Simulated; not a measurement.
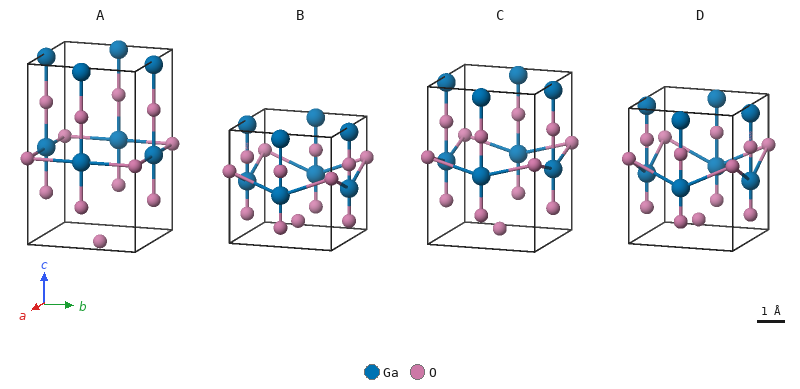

4 geometries from one relaxation of solid Ga$_{2}$O$_{3}$ (a generated structure, set up in I4mm) (coarse preliminary run), in shuffled order. A ball-and-stick model of the conventional cell (2 times the calculation's cell), seen slightly off an axis. Lengths and directions refer to the drawn axes.

Computed with an electronic-structure code, DFT PBE, scalar-relativistic, plane waves, PAW. Set-up: plane-wave cutoff 420 eV; k-point mesh 6 × 6 × 6; occupations gaussian; smearing width 0.1 eV; no spin polarisation; cell and atoms relaxed; force threshold 0.04 eV/Å; at most 70 steps.

### Put them in the order of the run, from the start to the converged end.

B, D, C, A. They are steps 0, 4, 8, 20, at +24019 meV per atom, +5530 meV per atom, +1558 meV per atom relative to the last. After 17 accepted moves (20 points after the start) the energy has fallen by 24019 meV per atom. Largest force component: 170 eV/Å at the start, 0.0013 eV/Å at the end. The pressure goes from 941.53 to 0.04 GPa. At 3 points the geometry stayed and the basis and grid were re-selected for the new cell (energy shift of 844 meV per atom at most each time). An O atom moves most relative to the cell: 1.12 Å along −c. Largest moves by element: O 1.12 Å, Ga 0.16 Å. The drawn cell changes as follows: a = b 4.109 → 4.337 Å (+5.6 %), c 4.410 → 7.033 Å (+59.5 %); the volume changes by +77.7 %. Among the contacts that change: Ga–Ga 2.205 → 3.516 Å, Ga–O 0.946 → 1.758 Å, Ga–O 1.259 → 1.758 Å, Ga–O 2.205 → 2.169 Å. Near contacts open: Ga–Ga (2.21 → 3.52 Å). Among the angles between lasting bonds that change: O–Ga–O 137.4° → 180.0°, Ga–O–Ga 137.4° → 180.0°, O–Ga–O 111.3° → 90.0°. The space group (tolerance 0.01 Å) goes from I4mm (No. 107) to I4/mmm (No. 139).

Cost: the PBE cell relaxation behind this (5 atoms in its input) took 2.6 min (wall time) on one thread of Intel Xeon Platinum 8259CL (Skylake/Cascade Lake), with a peak memory of 0.44 GiB. The command was `dft run input.yaml --threads 1 --pin off --max-ram 2560MiB --backend cpu --events-out ev --progress --plain --runs-dir out`. The host was shared, and the program was a development build.
